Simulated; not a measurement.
Run report: W, density-of-states calculation

W (C2/c, 10 atoms in the cell), computed with DFT PBE, scalar-relativistic, plane waves, PAW, no spin polarisation.

The structure was made by a generator; it need not be a known phase. It belongs to a series of runs on one base structure; here: atoms packed at random at 1.08 times the crystal's volume, relaxed. Figures and captions count atoms from 1; the log counts them from 0 in places.

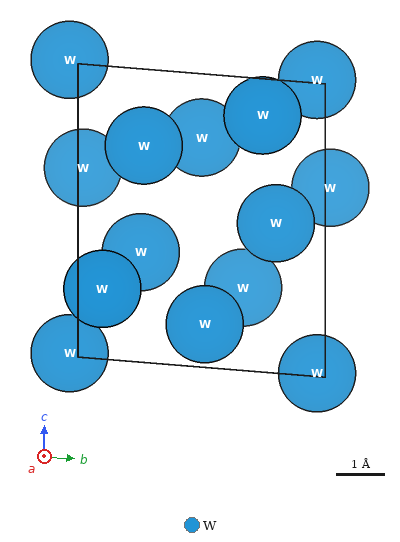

Fig. 1: The input geometry (spheres-only view of the cell of the calculation, along the a axis). An atom can appear more than once, as a periodic image.

Key numbers:

- outcome: converged
- space group (tolerance 0.01 Å): C2/c (15)
- electrons treated: 140
- free energy: −103841.9875 eV
- Fermi energy: 20.056 eV
- gap on the k-point mesh: none (metallic)
- pressure: −0.03 GPa
- largest force (length of the vector): 0.094 eV/Å
- hardware: 2 threads of Intel Xeon @ 2.50GHz (Skylake/Cascade Lake), 189 GiB of memory available, shared host
- wall time: 2.4 min (CPU time 4.6 min)
- peak memory: 1.2 GiB

Remarks:

Warnings of the run: the structure was made exactly symmetric. Spin–orbit coupling is left out, which matters for W.

Input file:
```yaml
crystal:
  lattice:
    - [5.27767, -0.139358, -0.233601]
    - [-0.140987, 5.277791, -0.230431]
    - [-0.210271, -0.214102, 6.248058]
  atoms:
    - { symbol: W, position: [0.0489717099, 0.6672287105, 0.2827950552] }
    - { symbol: W, position: [0.5689649868, 0.5121761491, 0.1472959151] }
    - { symbol: W, position: [0.6475392814, 0.2658144272, 0.7393963611] }
    - { symbol: W, position: [0.3486208136, 0.9660616684, 0.0110559999] }
    - { symbol: W, position: [0.2161488068, 0.4999673364, 0.7827817405] }
    - { symbol: W, position: [0.2947315662, 0.2535974989, 0.3748800267] }
    - { symbol: W, position: [0.0611098698, 0.0199926096, 0.647256341] }
    - { symbol: W, position: [0.8025773234, 0.7457896879, 0.8749208614] }
    - { symbol: W, position: [0.8147254272, 0.0985438141, 0.2393849851] }
    - { symbol: W, position: [0.5150685091, 0.7997142724, 0.5111179858] }
basis:
  ecutwfc: 420
kpoints:
  mp_grid: { grid: [6, 6, 6] }
hamiltonian:
  xc: pbe
scf:
  occupations: { method: gaussian, width: 0.1 }
  n_extra_bands: 8
output:
  forces: true
  stress: true
  eigenvalues: true
  populations: true
  dos:
    method: { smearing: { sigma: 0.1, scheme: gaussian } }
    projected: true
    de: 0.02
  write_density: true
  write_potential: true
  elf: true
  volumetric_format: npy
```

Launch command:
```bash
dft run input.yaml --threads 2 --pin off --max-ram 5120MiB --backend cpu --events-out ev --progress --plain --runs-dir out
```

What the program printed:
```
Warning: the atoms were moved onto the symmetric positions of the space group found under crystal.symmetry.tolerance 1.0e-5 (fractional; no operation is sought that the atoms, as they stand in a round, miss by more than twice it, and no atom is moved by as much as it), and the run uses the moved positions. Before a round's move an operation carried an atom to 4.32e-5 Å from where it should land, the largest such distance. Atom 0 (counting from 0) moved farthest, by 2.16e-5 Å; the longest move in fractions of the cell, of whichever atom, is 0.39 of the tolerance, in 1 round. To run the atoms as typed, lower crystal.symmetry.tolerance until the operations that they miss are no longer found, or set crystal.symmetry.detect: false (a key that needs symmetry detection or time reversal refuses this as the deck is read). The positions used, in the order of the run's atom list: position: [0.04896897077000002, 0.66723106565, 0.28279356222999996]; position: [0.56896253972, 0.5121779425499999, 0.14729647138000002]; position: [0.64754106672, 0.26581216285, 0.7393958374799999]; position: [0.34862198167, 0.96606231545, 0.01105753422999999]; position: [0.21615059211999998, 0.49996507205, 0.78278121688]; position: [0.29472911912000005, 0.25359929235, 0.37488058298]; position: [0.06111210262000001, 0.019990078300000002, 0.6472562669799999]; position: [0.80257955622, 0.7457871566, 0.87492078738]; position: [0.81472268807, 0.09854616925000001, 0.23938349213000001]; position: [0.51506967717, 0.7997149194500001, 0.5111195201300001];
scf.n_extra_bands = 8 over 70 filled bands (N_el = 140.0): the run solves 78 bands
Engine: dft, x86_64-unknown-linux-gnu
Pseudopotentials: kind: paw
Pseudopotential: W, paw, valence charge 14, recommended cutoff 420 eV (normal), W.paw
Functional definition: PBE
  parameter kappa = 0.804
  parameter beta = 0.06672455060314922
  exchange = pbe_x(kappa = kappa, mu = beta*pi^2/3)
  correlation = pbe_c(beta = beta)
Crystal: 10 atoms, lattice volume = 173.380 Å³
Basis set: ecut = 420 eV, 3379 PW (Γ), exchange–correlation on 72×72×90 points (8 copies of the dense FFT grid, shifted against one another)
Bands: 78, of which v1, the nominal top of the filled ones, is band 70 counted from 1 (69 counted from 0)
Symmetry: 2 space group operations
Space group: P-1 (ITA 2), of the structure as read, at distance tolerance 5.6e-5 Å
k-points: 112 of 216
Non-local potential: W, projectors of the file, l = 0: 3, l = 1: 2, l = 2: 2, l = 3: 1
PAW form: soft (Blöchl's): semilocal exchange-correlation on the pseudo side does not see the compensation charge
PAW one-centre angular grid: W, 590 points (default); XC on 64 Gauss nodes
Initial density: superposition of atomic densities (neutral atoms: chi_scale 0, normalization atom), corrected by the library's trained network
Initial wavefunctions: pseudopotential atomic-orbital guess
Functional: x = pbe(κ = 0.804, μ = 0.2195149727645171), c = pbe(β = 0.06672455060314922)
SCF iter   1: F=—  HF=-103842.000778 eV  |F-HF|=—  |Δ(HF+E_count)|=         —  Δρ=6.52e-3  dr2=7.19e-2  ethr=1.77e-3  ⟨swp⟩=4.3  Hψ=33074  notcnv=0
preconditioner: auto → Kerker (q_TF=auto, 2.633 Å⁻¹)  [metal: Δε(μ)=0.011 eV  Ē_g=3.942 eV  σ=0.100 eV  W_gap=0.06  n_scr=54 (ndim 8)  ℏωp=21.8 eV  f_vac=0.000  D(μ)=7.58/eV (n_scr^D=72)]
SCF iter   2: F=—  HF=-103841.991081 eV  |F-HF|=—  |Δ(HF+E_count)|=   9.70e-3  Δρ=3.78e-3  dr2=2.02e-2  ethr=5.13e-5  ⟨swp⟩=1.3  Hψ=10576  notcnv=0
SCF iter   3: F=—  HF=-103841.988150 eV  |F-HF|=—  |Δ(HF+E_count)|=   2.93e-3  Δρ=1.15e-3  dr2=4.86e-3  ethr=1.44e-5  ⟨swp⟩=2.0  Hψ=11452  notcnv=0
SCF iter   4: F=—  HF=-103841.987537 eV  |F-HF|=—  |Δ(HF+E_count)|=   6.13e-4  Δρ=2.76e-4  dr2=1.10e-4  ethr=3.47e-6  ⟨swp⟩=2.0  Hψ=11792  notcnv=0
SCF iter   5: F=—  HF=-103841.987524 eV  |F-HF|=—  |Δ(HF+E_count)|=   1.30e-5  Δρ=8.28e-5  dr2=3.10e-5  ethr=7.84e-8  ⟨swp⟩=2.0  Hψ=11953  notcnv=0
SCF iter   6: F=—  HF=-103841.987546 eV  |F-HF|=—  |Δ(HF+E_count)|=   2.23e-5  Δρ=3.78e-5  dr2=4.33e-6  ethr=2.22e-8  ⟨swp⟩=2.0  Hψ=11584  notcnv=0
SCF iter   7: F=—  HF=-103841.987546 eV  |F-HF|=—  |Δ(HF+E_count)|=   5.00e-7  Δρ=1.20e-5  dr2=5.12e-7  ethr=3.10e-9  ⟨swp⟩=2.0  Hψ=11634  notcnv=0
SCF iter   8: F=-103841.987546 eV  HF=-103841.987546 eV  |F-HF|=8.80e-9  |Δ(HF+E_count)|=   5.32e-8  Δρ=2.82e-6  dr2=2.52e-8  ethr=7.14e-11  ⟨swp⟩=14.4  Hψ=61214  notcnv=0
SCF 1 converged in 8 iterations: F = -103841.987546 eV  dr2 = 2.52e-8
  greatest PAW one-centre occupation: 1.000 electrons in one spin orbital (limit 2), on the W atom at site 9 (counted from 0), in its partial waves of l = 0
SCF converged after 8 iterations
Free energy (F): -103841.987546 eV
Harris-Foulkes:  -103841.987546 eV  (|F-HF|=8.80e-9)
Internal energy: -103841.949591 eV  (E = F + TS)
E sigma→0 (E₀):  -103841.968569 eV
Entropy (-TS):   -0.037955 eV (-3.795 meV/atom)
Fermi energy:    20.055634 eV
--- Per-component energies (eV) ---
  E_band       = -1113.354600
  E_kinetic    = 4489.735594
  E_local      = -7149.811549  (includes V_loc(G=0)·N_el)
  E_nonlocal   = 12.268984
  E_hartree    = 2581.696542
  E_xc         = -2662.306407
  E_vxc        = -2378.711012  (∫ρ·V_xc dr)
  E_paw        = -85625.718866  (= ΣΔE_a)
  E_vpaw       = -1250.234207  (= ΣTr[D̂ρ^β])
  E_aug_tail   = -0.000588  (compensation charges beyond the density's cutoff)
  E_ewald      = -15487.813301
  E_smearing   = -0.037955  (= −TS)
  E_closure    = 0.000000  (closes the sum)
  Σ components = -103841.987546   (vs F -103841.987546, Δ=0.00e0)
--- Forces (eV/Å), atoms counted from 1 ---
  atom   1  W      0.05904745    -0.06336625     0.03734642
  atom   2  W     -0.02001090     0.04693573    -0.03650814
  atom   3  W      0.05945398    -0.06038502    -0.03867791
  atom   4  W     -0.02361340     0.02628881     0.00200753
  atom   5  W     -0.05945398     0.06038502     0.03867791
  atom   6  W      0.02001090    -0.04693573     0.03650814
  atom   7  W      0.04856988    -0.01902151    -0.03438595
  atom   8  W     -0.04856988     0.01902151     0.03438595
  atom   9  W     -0.05904745     0.06336625    -0.03734642
  atom  10  W      0.02361340    -0.02628881    -0.00200753
  max |Σ_I F_I| component: 2.43e-17 eV/Å
--- Stress (GPa, compression-positive) ---
       -0.139942      -0.054903       0.050269
       -0.054903      -0.143575       0.054834
        0.050269       0.054834       0.188569
  P = ⅓ Tr σ = -0.0316 GPa (-0.316 kbar)
--- Band table (eV; the first three rows and the last of 112) ---
  k-point 0: bands = ["-53.7926", "-53.7547", "-53.7357", "-53.7158", "-53.7121", "-53.7056", "-53.4272", "-53.3683", "-53.3673", "-53.2924", "-18.7709", "-18.5011", "-18.3775", "-18.3489", "-18.3296", "-18.2595", "-18.2121", "-18.2119", "-18.2071", "-18.1884", "-18.1441", "-18.0843", "-17.9860", "-17.9405", "-17.8626", "-17.8326", "-17.8163", "-17.7541", "-17.7424", "-17.6831", "-17.6112", "-17.6110", "-17.4749", "-17.4537", "-17.4120", "-17.3546", "-17.3125", "-17.3106", "-17.3087", "-16.8755", "11.2926", "14.8027", "14.8474", "15.3627", "15.7684", "15.8441", "16.0538", "16.1860", "16.2272", "16.3283", "16.7214", "16.8551", "17.0446", "17.5702", "17.6784", "17.7484", "17.7988", "17.8200", "18.1845", "18.2338", "18.2646", "18.3849", "18.5157", "18.5489", "18.5630", "19.0154", "19.0592", "19.3090", "19.3476", "19.7795", "20.1807", "20.2279", "20.2675", "20.7591", "20.9191", "21.1909", "21.2855", "21.3023"]
  k-point 1: bands = ["-53.7903", "-53.7582", "-53.7335", "-53.7174", "-53.7111", "-53.7059", "-53.4259", "-53.3863", "-53.3482", "-53.2948", "-18.7551", "-18.5049", "-18.3876", "-18.3864", "-18.3301", "-18.2849", "-18.2610", "-18.2223", "-18.1955", "-18.1252", "-18.0951", "-18.0792", "-17.9790", "-17.9499", "-17.8610", "-17.8398", "-17.8064", "-17.7621", "-17.7577", "-17.7469", "-17.5828", "-17.5212", "-17.4792", "-17.4378", "-17.4136", "-17.3601", "-17.3206", "-17.3191", "-17.3054", "-16.9084", "11.4570", "14.3199", "15.0145", "15.3738", "15.7427", "15.9083", "15.9108", "16.0592", "16.3467", "16.5402", "16.7040", "16.8801", "17.1332", "17.3777", "17.5166", "17.6687", "17.6700", "17.8505", "18.0843", "18.1341", "18.4353", "18.4570", "18.5092", "18.5194", "18.6689", "18.9489", "19.0315", "19.2994", "19.5107", "19.8702", "20.0570", "20.1604", "20.2501", "20.8074", "20.9988", "21.0757", "21.3246", "21.5932"]
  k-point 2: bands = ["-53.7841", "-53.7661", "-53.7292", "-53.7206", "-53.7095", "-53.7068", "-53.4216", "-53.4020", "-53.3297", "-53.3020", "-18.7094", "-18.5556", "-18.4133", "-18.3908", "-18.3381", "-18.3085", "-18.2867", "-18.2586", "-18.1690", "-18.1604", "-18.0096", "-18.0025", "-17.9653", "-17.9589", "-17.8614", "-17.8533", "-17.8381", "-17.7776", "-17.7609", "-17.7534", "-17.5458", "-17.5302", "-17.4392", "-17.4338", "-17.3718", "-17.3431", "-17.3375", "-17.3246", "-17.2808", "-17.0015", "11.9312", "13.5151", "15.1123", "15.2770", "15.8240", "15.9460", "16.0125", "16.0186", "16.3529", "16.4822", "16.7908", "16.8771", "17.0544", "17.2326", "17.3483", "17.5102", "17.5480", "17.7325", "17.9459", "18.1028", "18.4646", "18.5171", "18.5848", "18.6749", "18.8397", "18.8689", "19.1418", "19.3602", "19.4044", "19.7556", "20.0685", "20.2138", "20.3413", "20.4451", "21.2970", "21.6390", "21.6422", "21.7595"]
  k-point 111: bands = ["-53.7540", "-53.7538", "-53.7433", "-53.7433", "-53.7080", "-53.7079", "-53.4217", "-53.4216", "-53.3093", "-53.3093", "-18.4653", "-18.4652", "-18.3822", "-18.3821", "-18.3368", "-18.3368", "-18.2352", "-18.2351", "-18.2024", "-18.2023", "-18.0918", "-18.0918", "-18.0069", "-18.0068", "-17.9544", "-17.9543", "-17.8251", "-17.8250", "-17.6970", "-17.6970", "-17.4819", "-17.4817", "-17.4326", "-17.4325", "-17.4183", "-17.4182", "-17.3488", "-17.3487", "-17.1213", "-17.1212", "14.6160", "14.6160", "14.8463", "14.8465", "14.9286", "14.9288", "15.3291", "15.3291", "15.7623", "15.7624", "16.0074", "16.0077", "17.0703", "17.0715", "17.3054", "17.3054", "17.6824", "17.6829", "18.2313", "18.2324", "18.3283", "18.3284", "18.7074", "18.7075", "18.9281", "18.9282", "19.3524", "19.3525", "19.4286", "19.4290", "20.4157", "20.4158", "20.9628", "20.9631", "21.9990", "21.9996", "22.3067", "22.3073"]
--- Löwdin populations: 10 sites ---
  site symbol       q [e]
     0      W     13.8557
     1      W     13.9298
     2      W     13.8557
     3      W     13.8345
     4      W     13.8557
     5      W     13.9298
     6      W     13.9298
     7      W     13.9298
     8      W     13.8557
     9      W     13.8345
  spilling = 0.008494 (of n_electrons = 140.000000)
```

File populations.tsv:
```
# site	symbol	l	j	q
# orbitals = lowdin
# n_electrons = 140.000000
# spilling = 0.008494
0	W	0_5S	-	1.967292
0	W	0_6S	-	0.910300
0	W	1_5P	-	5.986626
0	W	2_5D	-	4.991450
1	W	0_5S	-	1.956642
1	W	0_6S	-	0.923518
1	W	1_5P	-	5.981352
1	W	2_5D	-	5.068256
2	W	0_5S	-	1.967294
2	W	0_6S	-	0.910310
2	W	1_5P	-	5.986627
2	W	2_5D	-	4.991434
3	W	0_5S	-	1.966996
3	W	0_6S	-	0.890924
3	W	1_5P	-	5.988601
3	W	2_5D	-	4.988023
4	W	0_5S	-	1.967294
4	W	0_6S	-	0.910310
4	W	1_5P	-	5.986627
4	W	2_5D	-	4.991434
5	W	0_5S	-	1.956642
5	W	0_6S	-	0.923518
5	W	1_5P	-	5.981352
5	W	2_5D	-	5.068256
6	W	0_5S	-	1.956636
6	W	0_6S	-	0.923502
6	W	1_5P	-	5.981351
6	W	2_5D	-	5.068292
7	W	0_5S	-	1.956636
7	W	0_6S	-	0.923502
7	W	1_5P	-	5.981351
7	W	2_5D	-	5.068292
8	W	0_5S	-	1.967292
8	W	0_6S	-	0.910300
8	W	1_5P	-	5.986626
8	W	2_5D	-	4.991450
9	W	0_5S	-	1.966996
9	W	0_6S	-	0.890924
9	W	1_5P	-	5.988601
9	W	2_5D	-	4.988023
```

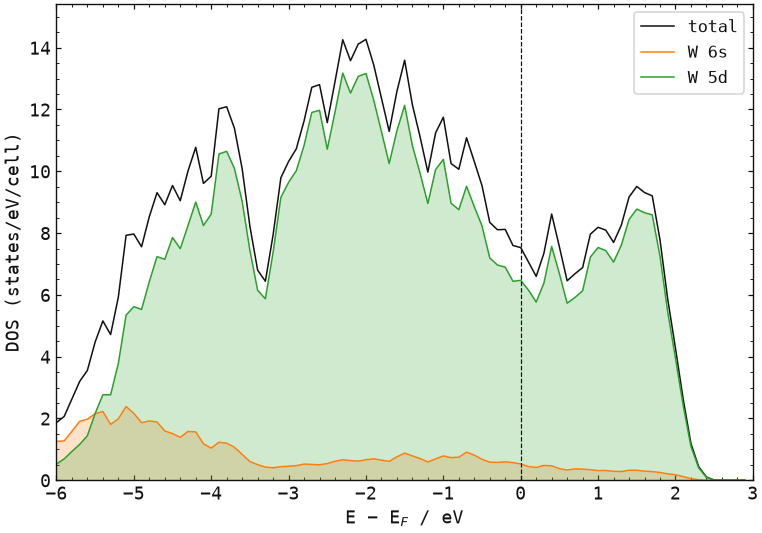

Fig. 2: Density of states (projected on Löwdin-orthogonalised atomic shells), with energies from the Fermi level. There are states at the Fermi level: a metal at this level of theory.

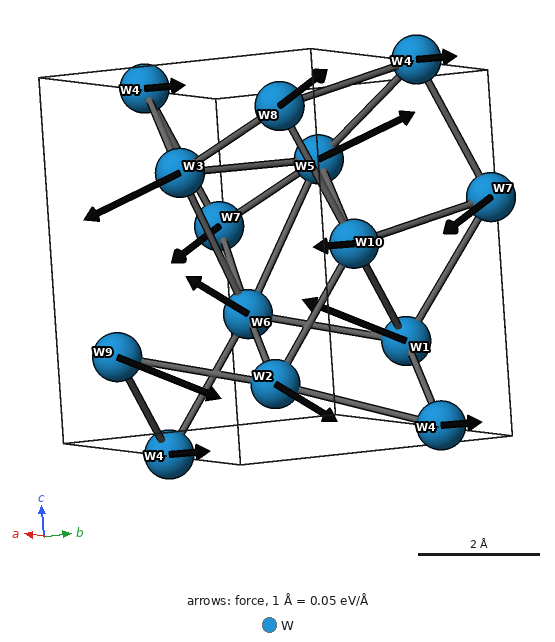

Fig. 3: Forces on the atoms as black arrows (ball-and-stick view of the cell of the calculation, seen at an oblique angle; atoms are numbered from 1 in the order of the input). The largest act on W1, W3, W5, W9 (0.09 eV/Å); W2, W6, W7, W8 (0.06 eV/Å); W4, W10 (0.04 eV/Å). The geometry is not a stationary point of this energy.

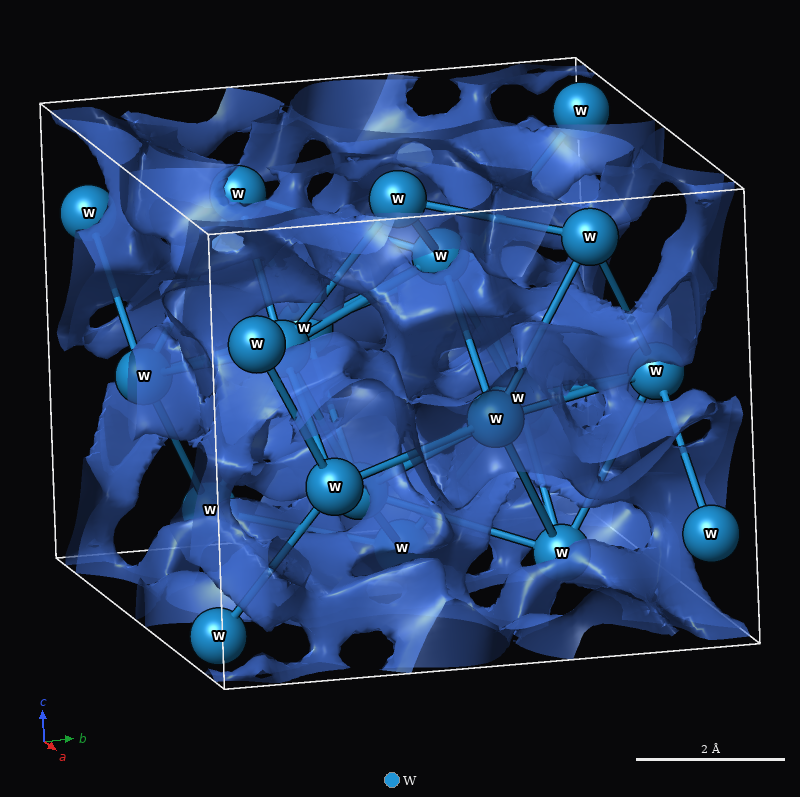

Fig. 4: Isosurface of the ELF at 0.4 (blue), seen slightly off an axis. Core shells and regions of very low density are left out. Sticks mark near contacts. The outline is the cell set on symmetry axes. Along the contacts the grid gives the following. W–W (2.53 Å): the ELF is about 0.35 at the midpoint, as expected for nearly free electrons, as in a simple metal. The fields are those of the smooth PAW valence density.

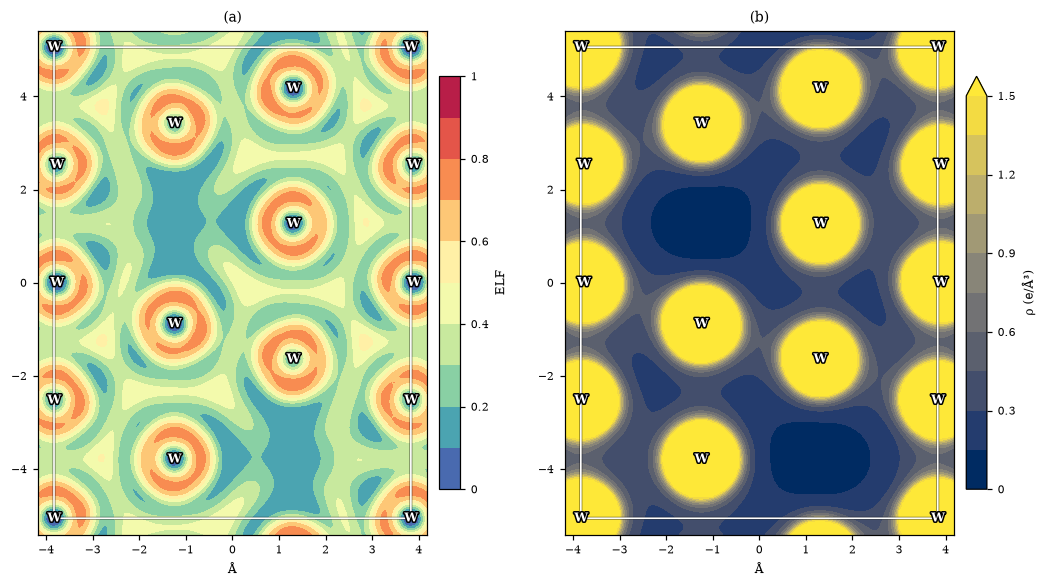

Fig. 5: (a) electron localisation function; (b) valence pseudo-density on the (101) plane of the conventional cell. The section cuts through W sites. W–W (2.54 Å): ρ at the midpoint is about 0.57 e/Å³; the ELF is about 0.35 at the midpoint (nearly free electrons, as in a simple metal). W–W (2.67 Å): ρ at the midpoint is about 0.46 e/Å³; the ELF is about 0.35 at the midpoint, as expected for metallic bonding. W–W (2.88 Å): ρ is about 0.34 e/Å³ halfway; the ELF is about 0.40 at the midpoint (metallic bonding. Away from the nuclei the density in this plane falls to 0.07 e/Å³ at its lowest. The ELF has a maximum of about 0.55 in the space between the atoms. The strong features right at W lie inside the PAW spheres (semicore, d or f shells) and say nothing about bonding.
